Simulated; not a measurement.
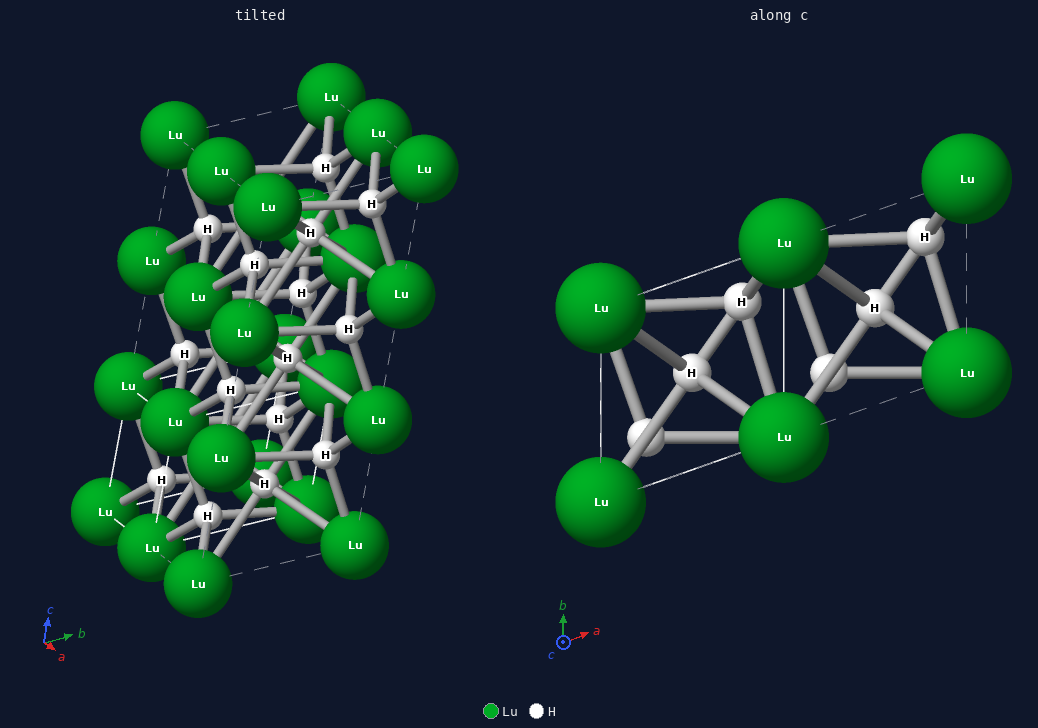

Crystal structure, ball-and-stick style, seen slightly off an axis and along the c axis. The simulation cell (solid box) is repeated to 2×1×3 cells.

Input used:
```yaml
crystal:
  lattice:
    - [0.0, 2.4689880701, 2.4689880701]
    - [2.4689880701, 0.0, 2.4689880701]
    - [2.4689880701, 2.4689880701, 0.0]
  atoms:
    - { symbol: Lu, position: [0.0, 0.0, 0.0] }
    - { symbol: H, position: [0.5, 0.5, 0.5] }
    - { symbol: H, position: [0.25, 0.25, 0.25] }
    - { symbol: H, position: [0.774301454, 0.774301454, 0.725698546] }
basis:
  ecutwfc: 420
  ecutrho_ratio: 4
kpoints:
  mp_grid: { grid: [10, 10, 10] }
hamiltonian:
  xc: pbesol
scf:
  occupations: { method: gaussian, width: 0.05 }
output:
  forces: true
  stress: true
  eigenvalues: true
```
Run as:
```sh
dft run input.yaml --threads 4 --pin off --max-ram 4096MiB --backend cpu --events-out ev --progress --plain --runs-dir out
```

Results below were computed with DFT PBEsol, scalar-relativistic, plane waves, PAW; the settings were an energy cutoff of 420 eV, a 10×10×10 k-point grid, Gaussian smearing of 0.05 eV, no spin polarisation.

> What is the electronic character?

No gap: in this calculation bands cross the Fermi level.

> State the hydrostatic pressure.

The computed pressure is 0.3 GPa (compressed: it would expand). The stress isn't hydrostatic: its largest component is 1.0 GPa in size.

Origin of the cell: a structure type filled with these elements by a generator (whether the compound takes this form wasn't checked). The cell was then strained or its atoms displaced on purpose. It was run through an electronic-structure code as a DFT input.

Run time: the PBEsol single point behind this (4 atoms in its input) needed 2.6 s (wall time) on 4 threads (processor not recorded). The program was a development build.
